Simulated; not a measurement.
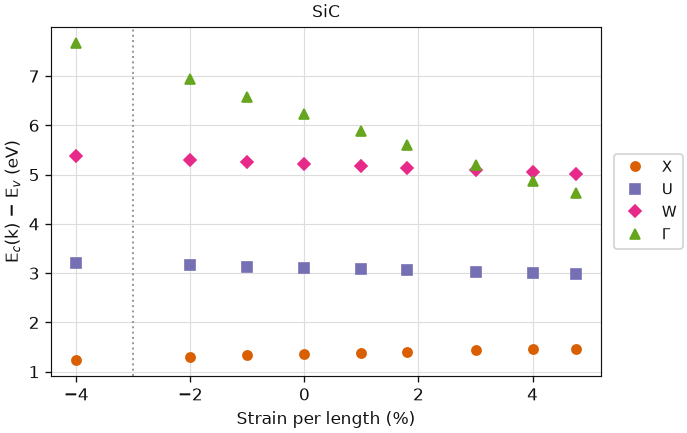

Lowest conduction level at each named k point, counted from the valence-band top at Γ. The names follow the standardised cell of this lattice; in reduced coordinates of the cell that was run, X is (−0.5, −0.5, 0), U is (−0.375, −0.375, 0.25) and W is (−0.5, −0.25, 0.25). One run is left out (dotted line).

System: zincblende SiC, space group F-43m (No. 216), 2 atoms in the primitive cell, relaxed with r2SCAN; unstrained, cubic a = 4.356 Å. All lengths are scaled by the strain listed; symmetry fixes the atoms. Points keep the names and reduced coordinates of the unstrained primitive cell. Computed with an electronic-structure code: PBE, built-in PAW set, no spin polarisation, no spin-orbit coupling, 10×10×10 k mesh, 420 eV cutoff.

```csv
strain,X (eV),U (eV),W (eV),Γ (eV)
−4 %,1.24,3.21,5.39,7.67
−2 %,1.30,3.16,5.29,6.94
−1 %,1.33,3.13,5.25,6.58
0 %,1.36,3.11,5.21,6.23
+1 %,1.38,3.08,5.17,5.88
+1.79 %,1.40,3.06,5.14,5.61
+3 %,1.43,3.03,5.09,5.20
+4 %,1.46,3.01,5.05,4.87
+4.76 %,1.47,2.98,5.02,4.62
```

**What does the missing run, at −3 %, give?**

Fits through the other points give 1.27 eV at X (a straight line), 3.19 eV at U (a straight line), 5.34 eV at W (a straight line) and 7.30 eV at Γ (a parabola). The run itself gives 1.27, 3.18, 5.34 and 7.30 eV, within 0.01 eV of the estimates.

**Which of these conduction levels is lowest, and does that change?**

The lowest is the one at X, over the whole range, so among these points the gap stays indirect.

**How fast do the levels move with strain?**

Straight lines through the points have slopes of +27 at X, −26 at U, −42 at W and −348 at Γ (meV for each 1 % of strain). The points bend away from straight lines by up to 0.03 eV, so these are means over the range.

LDA, GGA and most meta-GGA functionals understate gaps. The cell was built by a generator and needn't be a form met in nature.

Timing: 10 timed runs behind this (PBE single point; inputs of 2 atoms) needed 0.58 to 1.1 s of wall time each (median 0.75 s), on 2 to 4 threads of AMD EPYC 7R13 (Zen 3) or Arm Neoverse V1 (where recorded). Launch command of the longest: `dft run input.yaml --threads 2 --pin off --max-ram 2211MiB --backend cpu --events-out ev --progress --plain --runs-dir out`. Some hosts were shared, and the program was a development build.
